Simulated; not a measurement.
**MoSe2: GW calculation (part 3 of 3)**

MoSe2 (R3m, 3 atoms in the cell); G0W0 on r2SCAN, plane waves, PAW, no spin polarisation; cutoff 500 eV, 8×8×8 k-mesh, fixed occupations. The structure was built on a prototype by a generator. The geometry comes from this level: r2scan-rvv10. It belongs to a series of runs on one base structure; here: k mesh.

Geometry of the input (Å; fractional positions):
```
1.6542  0.9550  6.5331
-1.6542  0.9550  6.5331
0.0000  -1.9101  6.5331
Mo -0.0000  -0.0000  -0.0000
Se 0.4178  0.4178  0.4178
Se 0.2489  0.2489  0.2489
```

### Log, continued
```
    60    22     10.2166   -18.7050     1.7085   -17.1289  0.7535    10.3485    10.3489  root
    60    23     11.5379   -19.5657     0.9218   -18.9070  0.7436    11.8002    11.8010  root
    60    24     14.0617   -14.0401    -3.9342   -18.5307  0.7505    14.6250    14.6181  root
    60    25     14.2712   -14.1670    -3.9729   -18.6670  0.7328    14.8070    14.7983  root
    62    22     10.1849   -18.7026     1.7226   -17.1110  0.7533    10.3155    10.3158  root
    62    23     11.5475   -19.5988     0.9047   -18.9610  0.7432    11.8136    11.8144  root
    62    24     14.0737   -14.0931    -3.9641   -18.6281  0.7530    14.6513    14.6445  root
    62    25     14.2914   -14.1922    -3.9718   -18.6815  0.7288    14.8179    14.8088  root
    63    22     10.2934   -18.0802     1.9056   -16.2213  0.7589    10.3400    10.3401  root
    63    23     10.9695   -19.5081     1.1722   -18.5920  0.7366    11.2245    11.2255  root
    63    24     13.7118   -14.1665    -3.8695   -18.5820  0.7478    14.2640    14.2578  root
    63    25     13.8207   -14.3566    -3.9632   -18.8863  0.7487    14.3939    14.3871  root
    64    22     10.2082   -20.1352     1.4296   -19.0019  0.7465    10.5031    10.5046  root
    64    23     11.9010   -19.7296     0.7148   -19.2941  0.7441    12.1796    12.1804  root
    64    24     14.5294   -13.8256    -3.9432   -18.3348  0.7461    15.1037    15.0954  root
    64    25     14.5294   -13.8256    -3.9432   -18.3348  0.7461    15.1037    15.0954  root
```

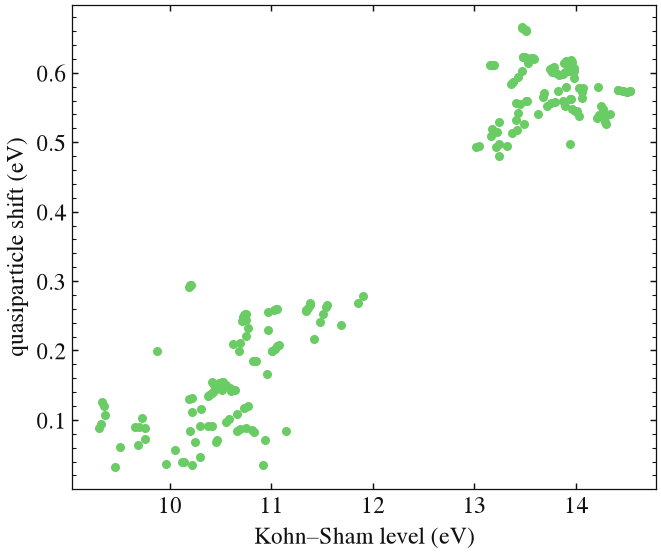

Figure 1. Quasiparticle corrections (linearised) against the Kohn–Sham levels, for the bands and k-points computed. On this mesh the gap goes from 1.11 to 1.32 eV.

### Summary

```json
{"quantity": "outcome", "value": "converged"}
{"quantity": "space group (tolerance 0.01 Å)", "value": "R3m (160)"}
{"quantity": "electrons treated", "value": "46"}
{"quantity": "free energy", "value": "−15926.0837 eV"}
{"quantity": "Fermi energy", "value": "11.901 eV"}
{"quantity": "gap on the k-point mesh", "value": "1.11 eV"}
{"quantity": "quasiparticle gap on the mesh", "value": "1.32 eV"}
{"quantity": "wall time", "value": "7.9 min (CPU time 13 min)"}
{"quantity": "peak memory", "value": "1.9 GiB"}
```

### Notes

The GW levels are not extrapolated in basis or mesh.

Hardware used: one NVIDIA H100 GPU, with 2 threads of AMD EPYC 7R13 (Zen 3). The host was shared, and the program was a development build.
